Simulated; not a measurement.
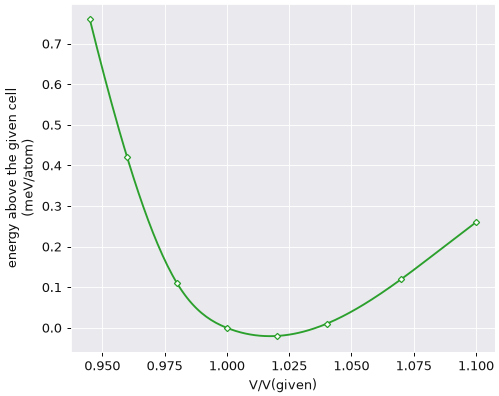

The plot gives the computed energy above the given cell against V/V(given).

Calculation: plane-wave density functional theory, PAW datasets, Gaussian smearing 0.05 eV: equation of state, the given cell scaled in volume with shape and atoms relaxed at each volume (as far as symmetry leaves them free). Level: PBE, no spin polarisation.

> For which of these solids was it computed?
A. HfO₂, P-3m1 (No. 164), 17.1 Å³/atom
B. PbSe, P4/nmm (No. 129), 30.2 Å³/atom
C. YbSn, P4/mmm (No. 123), 27.0 Å³/atom

A, HfO₂: energy above the given cell from −0.02 meV/atom to 0.76 meV/atom. The others give: PbSe, energy above the given cell from 0.00 meV/atom to 11.09 meV/atom; YbSn, energy above the given cell from 0.00 meV/atom to 29.81 meV/atom.

For HfO₂, limits of the calculation: no dispersion term, layers or molecules are underbound; no fit given, since scatter or the place of the minimum failed its tests.

For PbSe, limits of the calculation: no fit given, since scatter or the place of the minimum failed its tests; the elastic constants find this structure unstable.

Wall time of the runs with 2 to 4 atoms in the input, where recorded: PBE fixed-volume relaxation (21 runs), 2.5 to 39 s each; PBE single point (3 runs), 7 to 42 s each. They ran on 2 threads of AMD EPYC 9R45 (Zen 5) or Arm Neoverse V2. This isn't a like-for-like benchmark. The hosts were shared, so the times are rough. The program was a development build.
